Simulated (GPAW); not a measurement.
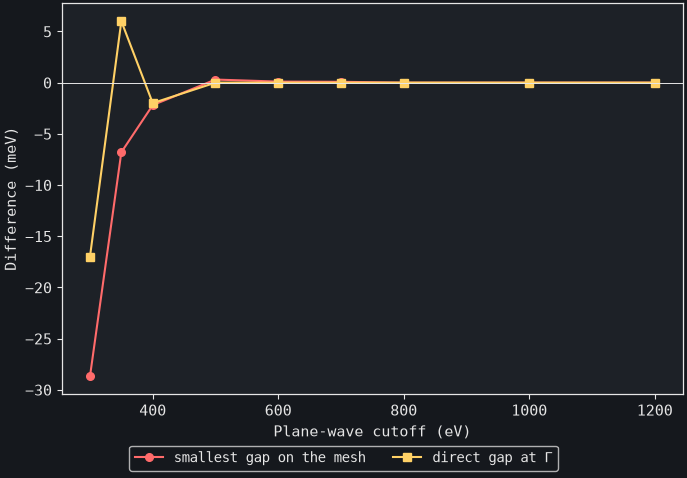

Gaps of zincblende ZrC, space group F-43m, 2 atoms in the primitive cell (cubic a = 5.091 Å) as the plane-wave cutoff is raised, all else fixed. The plot shows differences from the last run. The cell is at −8 GPa in LDA. Method: LDA, the program's PAW data sets (release 1.2.1) made for this functional, no spin polarisation, no spin-orbit coupling, 9×9×9 k mesh, Fermi-Dirac smearing of 0.05 eV (GPAW 26.7.0).

Q: How well are these gaps converged with the plane-wave cutoff?

A: The smallest gap on the mesh starts −29 meV from the last run and stays within 10 meV of it from 350 eV on. The direct gap at Γ starts −17 meV from the last run and stays within 10 meV of it from 350 eV on.

| plane-wave cutoff | smallest gap on the mesh (eV) | direct gap at Γ (eV) |
| --- | --- | --- |
| 300 eV | 0.451 | 5.228 |
| 350 eV | 0.473 | 5.251 |
| 400 eV | 0.478 | 5.243 |
| 500 eV | 0.480 | 5.245 |
| 600 eV | 0.480 | 5.245 |
| 700 eV | 0.480 | 5.245 |
| 800 eV | 0.480 | 5.245 |
| 1000 eV | 0.480 | 5.245 |
| 1200 eV | 0.480 | 5.245 |

LDA, GGA and most meta-GGA functionals understate gaps. The usual form of ZrC is rocksalt.

Cost: 9 timed runs behind this needed 6.3 to 38 s of wall time each (median 16 s), on one thread of Arm Neoverse V1. The hosts were shared with other jobs, which can slow a run.
